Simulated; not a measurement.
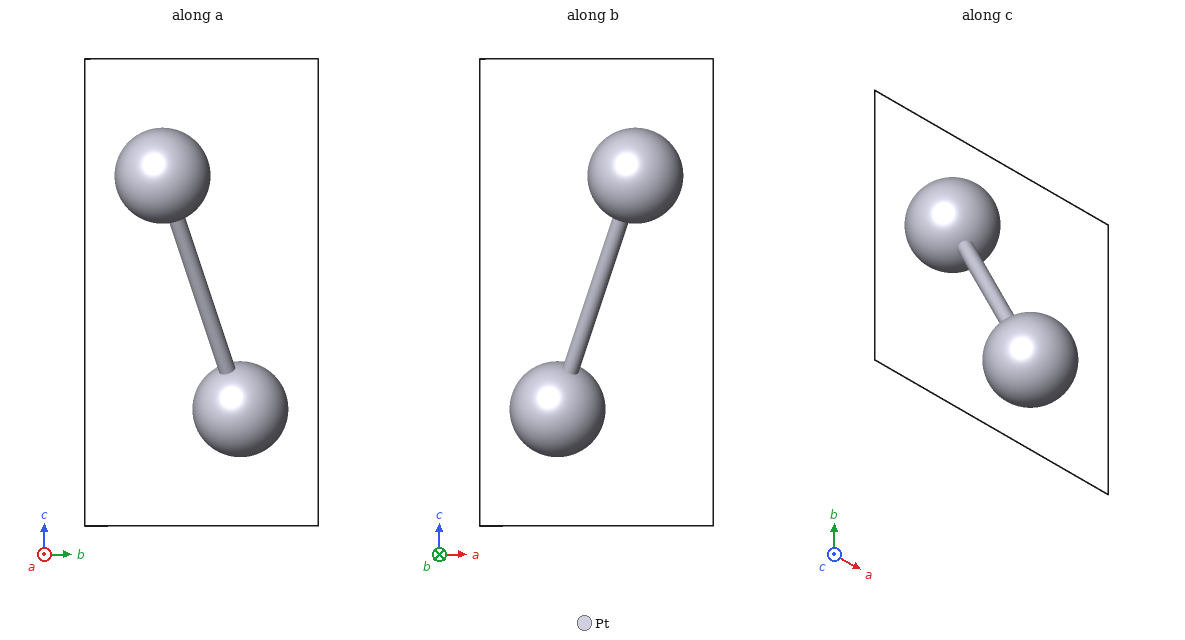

Ball-and-stick drawing of the structure, looking along the a axis, along the b axis and along the c axis. Lines trace the edges of the conventional unit cell.

Lattice parameters: a = 2.739 Å, b = 2.739 Å, c = 4.746 Å, α = 90.00°, β = 90.00°, γ = 120.00°.

From the views, write a table of Wyckoff sites.

Answer. Space group P6_3/mmc (No. 194).
```json
{"atom": "Pt", "site": "2c", "x": "0.3333", "y": "0.6667", "z": "0.2500"}
```

Its origin is a structure type filled with this element by a generator (whether the element takes this form wasn't checked). A relaxation with DFT, r2SCAN, plane waves (500 eV) with PAW, scalar-relativistic gave the geometry drawn.

Cost: the r2SCAN relaxation behind this (2 atoms in its input) took 53 s (wall time) on one thread of Intel Xeon Platinum 8259CL (Skylake/Cascade Lake). The host was shared, so the time is rough. The program was a development build.
